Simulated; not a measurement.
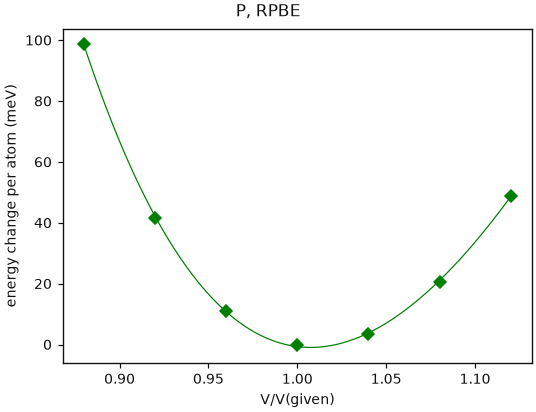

The plot gives the computed energy change per atom against V/V(given) for P, space group Pm-3m (No. 221).

Starting cell:
```yaml
crystal:
  lattice:
    - [2.45627, 0.00000, 0.00000]
    - [0.00000, 2.45627, 0.00000]
    - [0.00000, 0.00000, 2.45627]
  atoms:
    - { symbol: P, position: [0.00000, 0.00000, 0.00000] }
```

Calculation: plane-wave DFT, scalar-relativistic PAW made under PBE with cores redone for the functional, no dispersion; the given relaxed cell is scaled uniformly, energy at zero smearing counts from the unscaled cell, pressure at the given Fermi-Dirac smearing is positive in compression. Level: RPBE, no spin polarisation.

wave cutoff 420 eV; smearing width 0.1 eV; k mesh 14×14×14.

V(given) is 14.82 Å³/atom.

From this curve and the settings, what does the calculation give for the pressure at the same points?

The pressure falls from 19.54 GPa at V/V(given) 0.88 to −8.94 GPa at 1.12, and changes sign near 1.01.

```csv
V/V(given),pressure (GPa)
0.88,19.54
0.92,11.54
0.96,5.44
1.00,0.90
1.04,-2.89
1.08,-6.24
1.12,-8.94
```

Run times: 7 timed runs behind this (RPBE equation of state) needed 0.42 to 1.2 s of wall time each (median 0.53 s), on 2 threads of Arm Neoverse V2. The hosts were shared, so the times are rough. The program was a development build.
